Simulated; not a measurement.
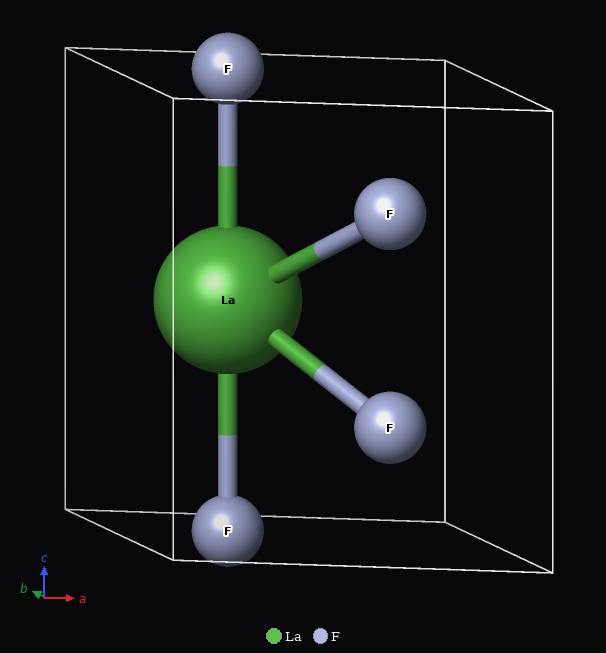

An orthographic ball-and-stick view of the structure, slightly off an axis. The frame is the simulation cell; atoms at its boundary are shown with their periodic copies.

```
CELL_PARAMETERS angstrom
3.98270 0.00000 0.00000
-1.99135 3.44912 0.00000
0.00000 0.00000 4.74472
ATOMIC_POSITIONS crystal
La 0.33333 0.66667 0.50000
F 0.33333 0.66667 0.00000
F 0.66667 0.33333 0.73141
F 0.66667 0.33333 0.26859
```

The numbers come from DFT PBE, scalar-relativistic, plane waves, PAW, using cutoff 420 eV, k-mesh 9×9×6, Gaussian smearing of 0.02 eV, no spin polarisation.

Question: Give the Bader charge of each element.

Answer: La +2.24 e; F -0.75 e.

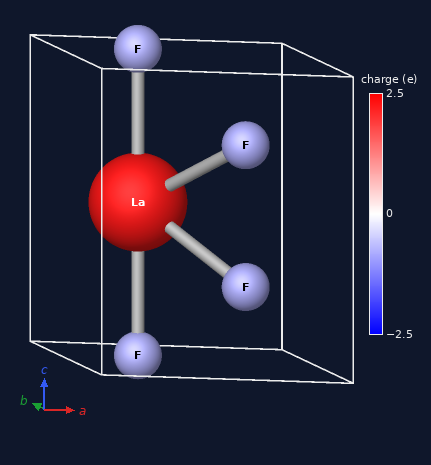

The atoms coloured by those charges.

The cell started as a structure type filled with these elements by a generator (whether the compound takes this form wasn't checked). Earlier steps of the study may have refined or changed the cell and positions. The program was used for an electronic-structure calculation on it.

The PBE single point behind this (4 atoms in its input) took 54 s of wall time on one thread of AMD EPYC 7R43 (Zen 3), with a peak memory of 0.46 GiB. The command was `dft run input.yaml --threads 1 --pin off --max-ram 2560MiB --backend cpu --events-out ev --progress --plain --runs-dir out`. The host was shared with other jobs. The program was a development build.
